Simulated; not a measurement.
Consider Zr.

```
Zr
1.0
     6.26219    0.00000    0.00000
     0.00000    6.26219    0.00000
     0.00000    0.00000    6.26219
Zr
8
Direct
  0.75000 0.25000 0.25000
  0.25000 0.75000 0.25000
  0.25000 0.25000 0.75000
  0.75000 0.75000 0.75000
  0.50000 0.00000 0.00000
  0.00000 0.50000 0.00000
  0.00000 0.00000 0.50000
  0.50000 0.50000 0.50000
```

Space group Fd-3m; set up as Zr, diamond; a generated structure, not necessarily the stable one; changed on purpose from its base cell (volume × 0.96).

Computed with DFT, revPBE, plane waves (420 eV) with PAW, scalar-relativistic.

> Predict the valence pseudo-density and electron localisation function between the atoms.

Zr–Zr (2.71 Å): the density is about 0.31 e/Å³ at the midpoint; the ELF is about 0.15 at the midpoint (no localised pair shows between them).

> Metal or insulator at this level of theory?

It has no gap at the Fermi level in this calculation.

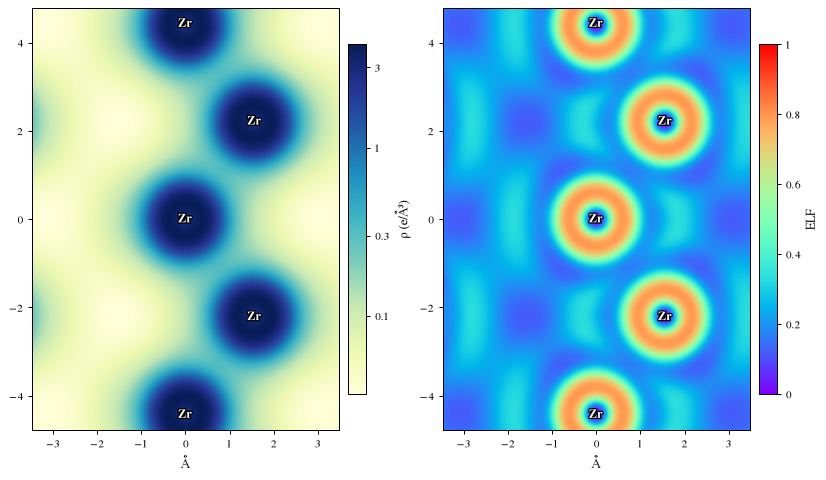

Computed valence pseudo-density and electron localisation function on the (110) plane of the conventional cell, in this order. 

The revPBE equation of state behind this (2 atoms in its input) needed 1.3 s on 2 threads of Intel Xeon Platinum 8488C (Sapphire Rapids). Command: `dft run input.yaml --threads 2 --pin off --max-ram 5120MiB --backend cpu --events-out ev --progress --plain --runs-dir out`. The host was shared, and the program was a development build.
